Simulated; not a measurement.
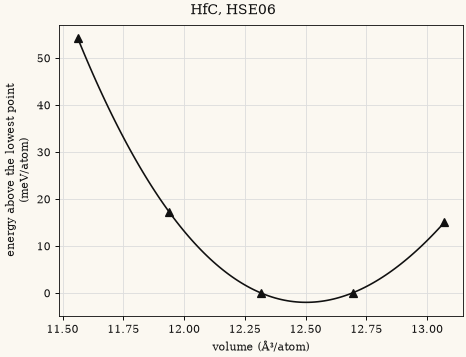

The figure shows the energy above the lowest point against volume for HfC, space group Fm-3m (No. 225) (one of a set of cubic test structures, which need not be the stable phase).

Calculation (development build): equation of state of a cubic crystal from periodic Kohn-Sham density functional theory without spin, third-order Birch-Murnaghan fit to the free energies; pressure corrected for the finite basis. Level: HSE06.

structure type rock salt; atoms in cell 2; space group number 225; lattice centring face-centred primitive; k mesh 4×4×4; occupation method Fermi–Dirac; occupation width 0.1 eV; wave cutoff 820 eV; datasets hand-made PAW; density tolerance 1e-10 eV; bands 19; density cutoff ratio 4; search for lower states default; exchange singularity regularized.

From this curve and the settings, what does the calculation give for the pressure at the same points?

The pressure falls from 20.5 GPa at volume 11.56 Å³/atom to −9.3 GPa at 13.07 Å³/atom, and changes sign near 12.51 Å³/atom.

| volume (Å³/atom) | pressure (GPa) |
| --- | --- |
| 11.56 | 20.5 |
| 11.94 | 11.3 |
| 12.32 | 3.5 |
| 12.69 | −3.3 |
| 13.07 | −9.3 |

Caveats: coarse k-mesh, values are not converged in k.
